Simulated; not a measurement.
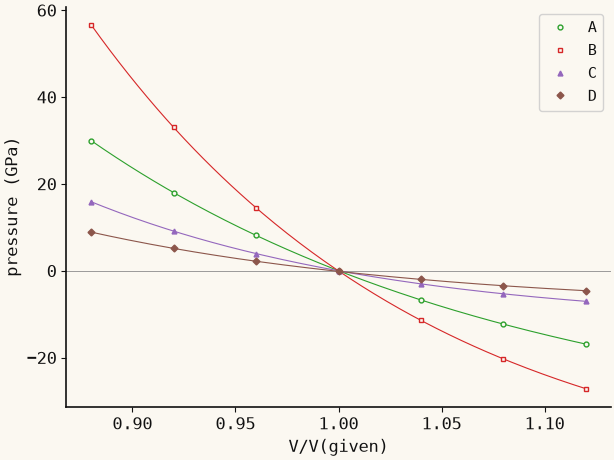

The picture above shows the pressure against V/V(given), with one curve for each element, for Ag, Ir, Ta and Te (all in space group P6/mmm (No. 191)). The labels are replaced by letters.

How it was computed, with an electronic-structure code: plane-wave DFT, scalar-relativistic PAW made under PBE with cores redone for the functional, no dispersion; the given relaxed cell is scaled uniformly, energy at zero smearing counts from the unscaled cell, pressure at the given Fermi-Dirac smearing is positive in compression. Level: PBE, no spin polarisation.

```csv
setting,value
wave cutoff,420 eV
smearing width,0.1 eV
```

Which letter stands for which compound?

A: Ta; B: Ir; C: Ag; D: Te.

Run times: 28 timed runs behind this (PBE equation of state) needed 6 to 18 s of wall time each (median 10 s), on one thread of Intel Xeon Platinum 8259CL (Skylake/Cascade Lake). Shared hosts; development build.
